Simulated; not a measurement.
Os (Cmcm, No. 63): the end point of a relaxation with the program, DFT, RPBE, plane waves (420 eV) with PAW, scalar-relativistic; the starting structure was generated, so it need not be a known form of this composition.

```
Os
1.0
     2.79885    0.00000    0.00000
     0.00000    8.07958    0.00000
     0.00000    0.00000    2.75767
Os
4
Direct
  0.50000 0.85458 0.75000
  0.00000 0.64542 0.25000
  0.00000 0.35458 0.75000
  0.50000 0.14542 0.25000
```

What will a dark-field STEM-like image along [100] show? Simulated incoherent Z contrast: every atom adds Z^1.7 spread by a probe of 1.30 Å full width; channelling and multiple scattering are left out. The probe carries 15 % of its weight in a tail 2.5 times as wide.

The columns repeat on a rectangular net of 2.76 × 4.04 Å (plane group p2mg). All columns are alike (Os). The shortest distance between visible columns is 2.18 Å in projection. Along the beam the structure repeats every 2.80 Å (by the cell; the image doesn't show it).

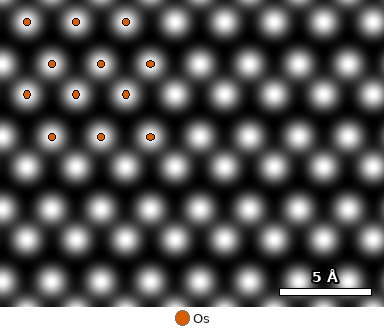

The simulated image, with the columns of the model marked in one corner.

Timing: the RPBE relaxation behind this (2 atoms in its input) took 66 s (wall time) on 2 threads (processor not recorded). The program was a development build.
